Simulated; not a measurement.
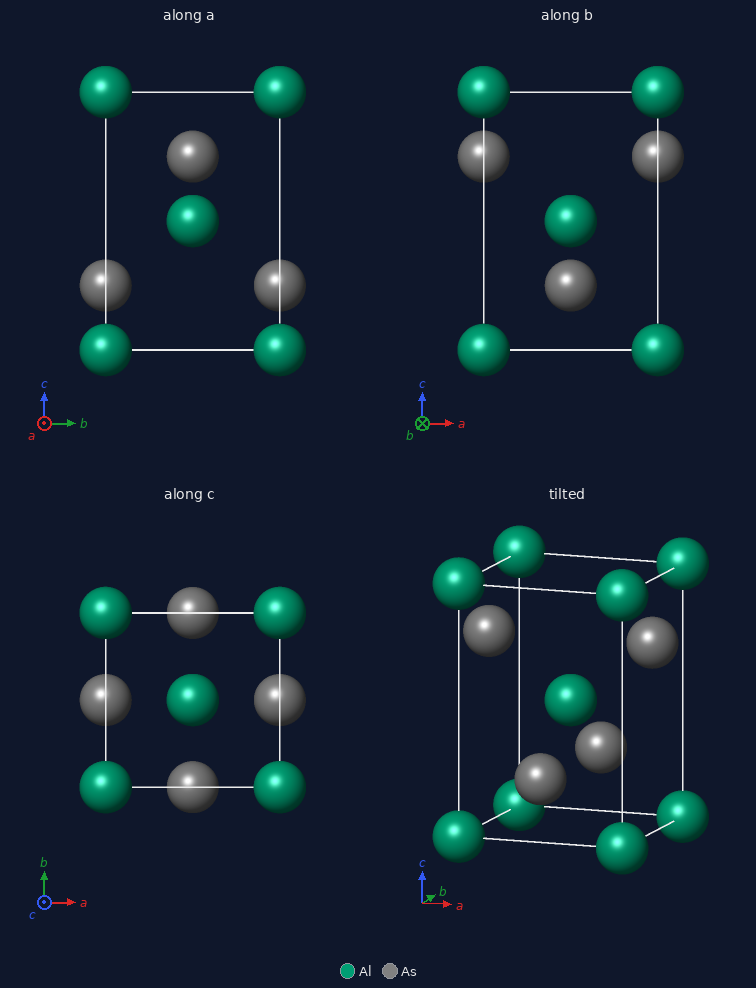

The figure gives a spheres-only picture of the atoms, viewed along the a axis, along the b axis, along the c axis and slightly off an axis. The frame is the conventional unit cell; atoms at its boundary are shown with their periodic copies.

Lattice parameters: a = 4.0148 Å, b = 4.0148 Å, c = 5.9453 Å, α = 90.000°, β = 90.000°, γ = 90.000°.

Set out the cell and atoms as a CIF with its space group and independent sites.

```cif
data_structure
_symmetry_space_group_name_H-M 'I -4 m 2'
_symmetry_Int_Tables_number 119
_cell_length_a 4.0148
_cell_length_b 4.0148
_cell_length_c 5.9453
_cell_angle_alpha 90.000
_cell_angle_beta 90.000
_cell_angle_gamma 90.000
_cell_volume 95.83
loop_
_atom_site_label
_atom_site_type_symbol
_atom_site_symmetry_multiplicity
_atom_site_Wyckoff_symbol
_atom_site_fract_x
_atom_site_fract_y
_atom_site_fract_z
_atom_site_occupancy
Al1 Al 2 a 0.0000 0.0000 0.0000 1
As1 As 2 d 0.5000 0.0000 0.2500 1
```

It goes back to a structure type filled with these elements by a generator (whether the compound takes this form wasn't checked). The cell was then strained or its atoms displaced on purpose. It went into a calculation with the program.

Time and hardware: the HSE06 single point behind this (2 atoms in its input) took 25 s on 4 threads (processor not recorded). The program was a development build.
